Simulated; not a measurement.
# Calculations on H3CCl

### Relaxation

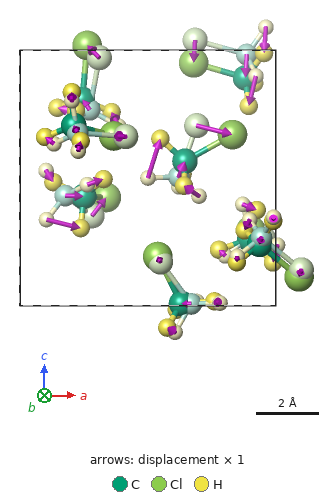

This is a relaxation of an amorphous cell of composition H3CCl. The starting structure is drawn faded, the final one solid; purple arrows show the displacements, at their true length.

The picture is a ball-and-stick view of the cell of the calculation (origin shifted), seen along the b axis.

The cell holds 8 CH3Cl. The run prepares the start of a later molecular dynamics calculation, from a guessed geometry.

Method: DFT LDA, scalar-relativistic, plane waves, PAW. Settings: plane-wave cutoff 420 eV; k-point mesh 1 × 1 × 1; occupations fermi dirac; smearing width 0.02 eV; no spin polarisation; atoms relaxed in a fixed cell; force threshold 0.3 eV/Å; at most 15 steps.

What did the optimiser do to the structure, and how much energy did it gain?

Answer. The largest move is that of an H atom, 1.37 Å roughly along [1 −1 3]. Largest moves by element: H 1.37 Å, Cl 1.30 Å, C 0.78 Å. The cell doesn't change. Among the contacts that change: C–H 1.088 → 1.109 Å, C–Cl 1.777 → 1.788 Å. The energy falls by 60.5 meV per atom in 9 geometry steps. Largest force component left free by the constraints: 1.7 eV/Å at the start, 0.25 eV/Å at the end. Cost: 32 s on 1 thread of Arm Neoverse V2, with other jobs on the host, peak memory 0.47 GiB.

Limits of the set-up: the periodic images lie only 8.4 Å apart, so the values are limited by the cell's size.

### Dynamics

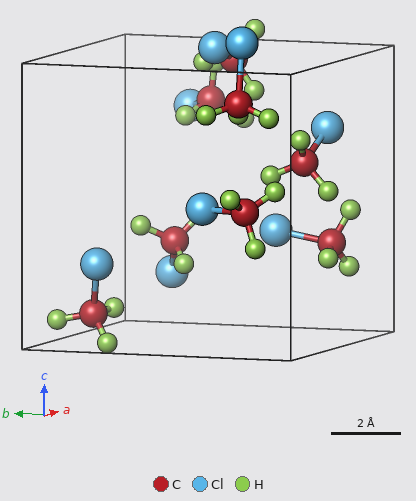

Starting frame of a dynamics run of a periodic cell with 8 CH3Cl at 1.139 g/cm³. A ball-and-stick model of the simulation cell, seen from a free direction.

Level of theory: DFT LDA, scalar-relativistic, plane waves, PAW.

The input:
```yaml
crystal:
  lattice:
    - [8.381516, 0.0, 0.0]
    - [0.0, 8.381516, 0.0]
    - [0.0, 0.0, 8.381516]
  atoms:
    - { symbol: C, position: [0.41116402, 0.10575928, 0.64237355] }
    - { symbol: Cl, position: [0.59692584, 0.09013053, 0.74610079] }
    - { symbol: H, position: [0.40196489, 0.22649294, 0.59208317] }
    - { symbol: H, position: [0.40733035, 0.01507798, 0.54610252] }
    - { symbol: H, position: [0.31492223, 0.08315427, 0.73019691] }
    - { symbol: C, position: [0.70263162, 0.69877724, 0.31705379] }
    - { symbol: Cl, position: [0.85723647, 0.76808823, 0.19027002] }
    - { symbol: H, position: [0.61381538, 0.63093367, 0.24730127] }
    - { symbol: H, position: [0.75610062, 0.6218175, 0.40922396] }
    - { symbol: H, position: [0.64412455, 0.80321151, 0.37190749] }
    - { symbol: C, position: [0.01036225, 0.19643572, 0.88335762] }
    - { symbol: Cl, position: [0.02885978, 0.1905168, 1.09484608] }
    - { symbol: H, position: [-0.08738126, 0.27982114, 0.85100392] }
    - { symbol: H, position: [0.12450796, 0.24080934, 0.83416896] }
    - { symbol: H, position: [-0.01471823, 0.07416685, 0.84008345] }
    - { symbol: C, position: [-0.0236726, 0.66983692, 0.78231353] }
    - { symbol: Cl, position: [0.13277388, 0.80621879, 0.74095292] }
    - { symbol: H, position: [0.00368515, 0.55696156, 0.7206234] }
    - { symbol: H, position: [-0.03097077, 0.6530099, 0.91229659] }
    - { symbol: H, position: [-0.1355965, 0.72086735, 0.73694397] }
    - { symbol: C, position: [0.6477581, 0.45859866, -0.03226554] }
    - { symbol: Cl, position: [0.44530936, 0.45138894, 0.02674226] }
    - { symbol: H, position: [0.68186192, 0.58382418, -0.05211929] }
    - { symbol: H, position: [0.72035552, 0.40756105, 0.06483112] }
    - { symbol: H, position: [0.66054826, 0.38769621, -0.14187502] }
    - { symbol: C, position: [1.01599131, 0.17471013, 0.50480796] }
    - { symbol: Cl, position: [1.1037466, 0.36681232, 0.50051003] }
    - { symbol: H, position: [1.00387702, 0.13175657, 0.38064654] }
    - { symbol: H, position: [1.09317475, 0.092745, 0.57228572] }
    - { symbol: H, position: [0.8967589, 0.18382742, 0.56042054] }
    - { symbol: C, position: [0.39741754, 0.88430507, 0.08606668] }
    - { symbol: Cl, position: [0.30481976, 0.8361112, 0.26970747] }
    - { symbol: H, position: [0.52602864, 0.85732198, 0.09477324] }
    - { symbol: H, position: [0.34191429, 0.81133945, -0.00806201] }
    - { symbol: H, position: [0.37920145, 1.01211543, 0.06176579] }
    - { symbol: C, position: [0.66458753, 0.10067554, 0.33697656] }
    - { symbol: Cl, position: [0.66866383, 0.30947545, 0.37173682] }
    - { symbol: H, position: [0.54413576, 0.06768063, 0.29617425] }
    - { symbol: H, position: [0.7550563, 0.07080911, 0.24616744] }
    - { symbol: H, position: [0.69188683, 0.04112035, 0.45146491] }
basis:
  ecutwfc: 420.0
kpoints:
  mp_grid: { grid: [1, 1, 1] }
hamiltonian:
  xc: lda
scf:
  occupations: { method: fermi_dirac, width: 0.02 }
  lower_state_search: "off"
md:
  timestep: 0.5
  n_steps: 300
  ensemble: nvt_langevin
  temperature: 1500.0
  initial_velocities: maxwell_boltzmann
  seed: 673268
  friction: 0.02
```

Launched with:
```bash
dft run input.yaml --threads 1 --pin off --max-ram 3072MiB --backend cpu --events-out ev --progress --plain --runs-dir out
```

Predict how the run goes.

Answer. The mean temperature in the second half is 1500 K (standard deviation 152 K). The potential energy in the second half lies on average 141 meV per atom above the first frame. In the second half of the run the atoms are, in the root-mean-square, this far from where they began (common drift taken out): H 1.44 Å, C 0.87 Å, Cl 0.78 Å. The heavy atoms stay within a fraction of a molecule's size of their starting places, while the hydrogen atoms travel further, as molecules turn; so short a run doesn't tell a liquid from a solid.

Along the run (each row but the first and the last is the mean over the interval that it begins):

| time (fs) | potential energy (meV/atom) | T (K) |
| --- | --- | --- |
| 0.0 | 0.0 | 1462 |
| 25.0 | 99.7 | 1189 |
| 50.0 | 124.8 | 1236 |
| 75.0 | 132.3 | 1412 |
| 100.0 | 143.8 | 1519 |
| 125.0 | 146.7 | 1570 |
| 150.0 | 152.4 | 1488 |

The paths of the atoms:

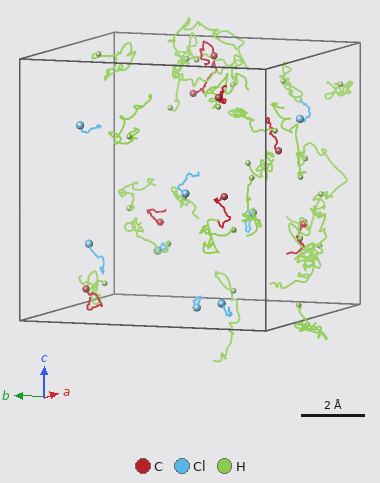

Limits of the set-up: the periodic images lie only 8.4 Å apart, so the values are limited by the cell's size.

### Dynamics

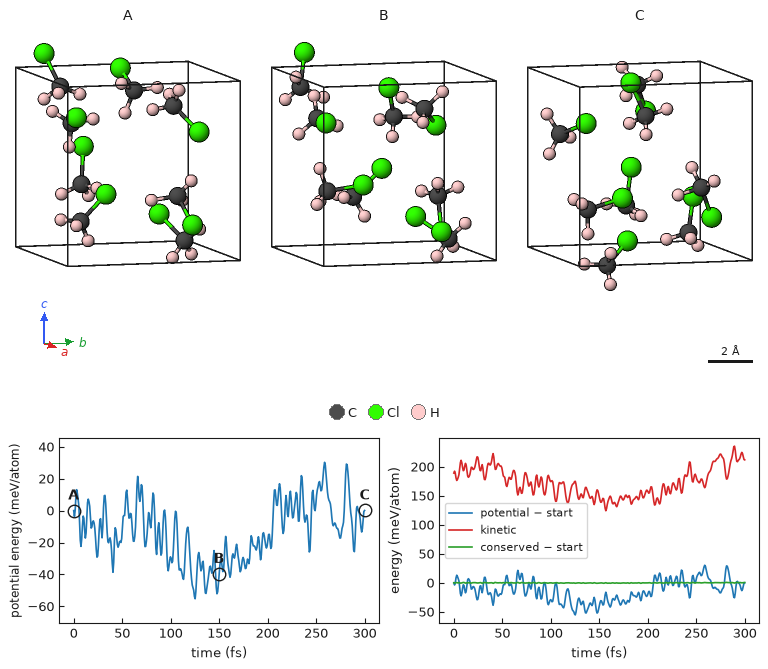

A Born-Oppenheimer molecular dynamics run of a periodic cell with 8 CH3Cl at 1.139 g/cm³, 300 fs long. It starts from the last geometry of an earlier run, with fresh velocities. Frames (A at 0 fs, B at 150 fs, C at 300 fs) and the history of the run. A ball-and-stick model of the simulation cell, seen slightly off an axis. Atoms that leave the cell re-enter on the other side.

Theory: DFT LDA, scalar-relativistic, plane waves, PAW. Run with plane-wave cutoff 420 eV; k-point mesh 1 × 1 × 1; Fermi-Dirac smearing 0.02 eV; Nosé-Hoover thermostat (NVT); set temperature 1500 K; time step 0.75 fs; thermostat time 50.0 fs.

### What do the frames and curves show?

In the second half of the run the atoms are, in the root-mean-square, this far from where they began (common drift taken out): H 1.66 Å, Cl 1.44 Å, C 1.10 Å. The molecules turn and drift from their places. The mean temperature in the second half is 1351 K (standard deviation 223 K). The potential energy still changes at the end, so equilibrium isn't shown. The potential energy in the second half lies on average 8.7 meV per atom below the first frame.

Limits of the set-up: the periodic images lie only 8.4 Å apart, so the values are limited by the cell's size.

The run took 14 min on 1 thread of Arm Neoverse V2, with other jobs on the host, peak memory 0.46 GiB.
